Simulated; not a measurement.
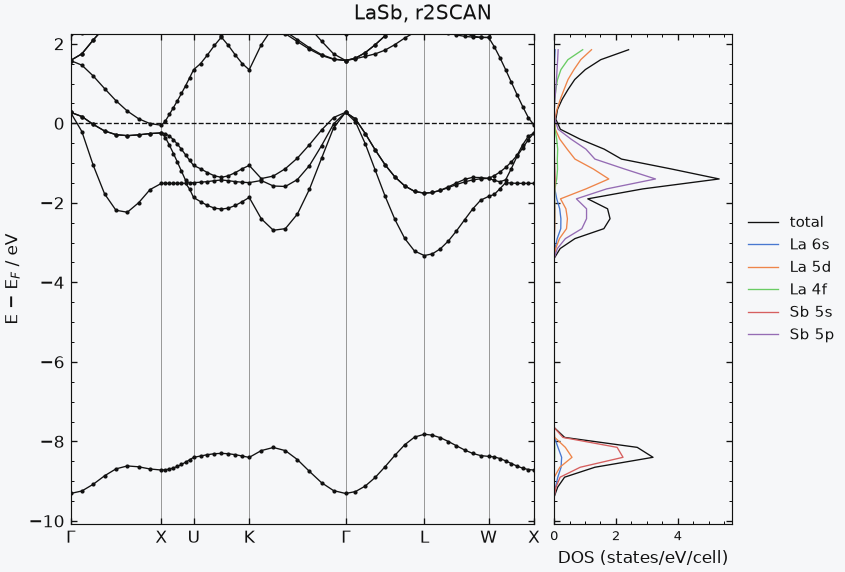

Band structure and density of states of LaSb, space group Fm-3m, 2 atoms in the cell, a structure borrowed from another compound. Computed with an electronic-structure code: DFT with r2SCAN, PAW plane waves, no spin polarisation, 7×7×7 k mesh, 500 eV cutoff. Energies are counted from the Fermi level. The path runs straight from each named point to the next. The partial curves are projected on Löwdin-orthogonalised atomic shells.

A metal: bands cross the Fermi level along this path. The density of states at the Fermi level isn't well fixed here: it changes fast, and within 0.3 eV it runs from 0.057 to 0.59 per eV and cell. The tallest peak in the window is at −1.4 eV; by projected weight it is Sb 5p (60 %) and La 5d (35 %).

The structure was built from a prototype or by substitution, so it need not be a known phase.

The run behind this (2 atoms in its input) took 17 s of wall time on one thread (processor not recorded). The program was a development build.
